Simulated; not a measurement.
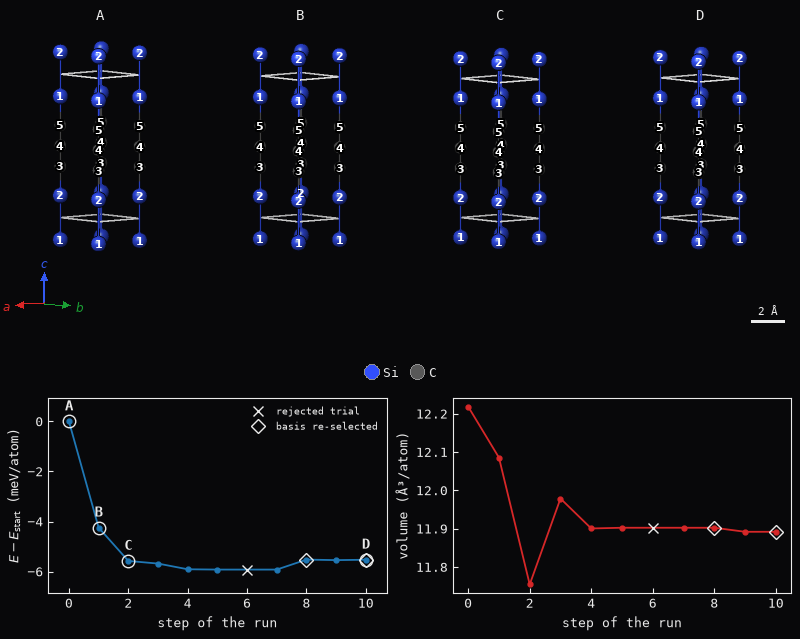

Frames of a relaxation of solid Si2C3 (a generated structure, set up in P6/mmm), marked on the history of the run. A ball-and-stick model of the cell of the calculation, seen from a free direction.

These are results of DFT PBE, scalar-relativistic, plane waves, PAW, not measurements. Settings: plane-wave cutoff 420 eV; k-point mesh 18 × 18 × 4; occupations gaussian; smearing width 0.1 eV; no spin polarisation; cell and atoms relaxed; force threshold 0.01 eV/Å; at most 80 steps.

Describe the path.

Answer. The largest moves relative to the cell, 0.079 Å, are those of Si1 and Si2. Si1 goes along +c. Largest moves by element: Si 0.079 Å, C 0.032 Å. Cell: a = b 2.811 → 2.809 Å (−0.1 %), c 8.927 → 8.701 Å (−2.5 %). Volume −2.7 %. Near-neighbour distances that change, for instance: Si1–Si2 2.756 → 2.529 Å. The space group stays P6/mmm (No. 191). Over 7 accepted moves (10 points after the start) the energy falls by 5.5 meV per atom. Largest force component: 0.32 eV/Å at the start, 0.0003 eV/Å at the end. Pressure: −0.09 GPa at the start and 0.00 GPa at the end. The line search rejected the trial step at point 6 of the run, counted from 0. At 2 points the geometry stayed and the basis and grid were re-selected for the new cell (energy shift of 0.4 meV per atom at most each time). Energy changes below include the shifts from bases selected anew. From step 0 to 1: Si atoms move most (0.04 Å), volume −1.1 %, energy −4.2 meV per atom. From step 1 to 2: Si atoms move most (0.06 Å), volume −2.7 %, energy −1.3 meV per atom. From step 2 to 10: Si atoms move most (0.02 Å), volume +1.2 %, energy +0.0 meV per atom.

```csv
step,"E − E(0), meV/atom","largest force component, eV/Å","pressure, GPa","volume, Å³/atom",note
0,0.00,0.3160,-0.09,12.219,
1,-4.24,0.1469,-0.34,12.086,
2,-5.58,0.1571,0.43,11.755,
3,-5.68,0.0263,-0.32,11.979,
4,-5.91,0.0413,0.13,11.901,
5,-5.92,0.0051,0.01,11.903,
6,-5.92,0.0154,0.04,11.902,rejected
7,-5.92,0.0006,0.00,11.903,
8,-5.52,0.0012,-0.05,11.903,"same geometry, new basis"
9,-5.54,0.0003,0.00,11.892,
10,-5.53,0.0003,0.00,11.892,"same geometry, new basis"
```

Run time: the PBE cell relaxation behind this (5 atoms in its input) took 98 s of wall time on one thread of Intel Xeon at 2.7 GHz, with a peak memory of 0.42 GiB. Launch command: `dft run input.yaml --threads 1 --pin off --max-ram 2560MiB --backend cpu --events-out ev --progress --plain --runs-dir out`. The host was shared, so the time is rough. The program was a development build.
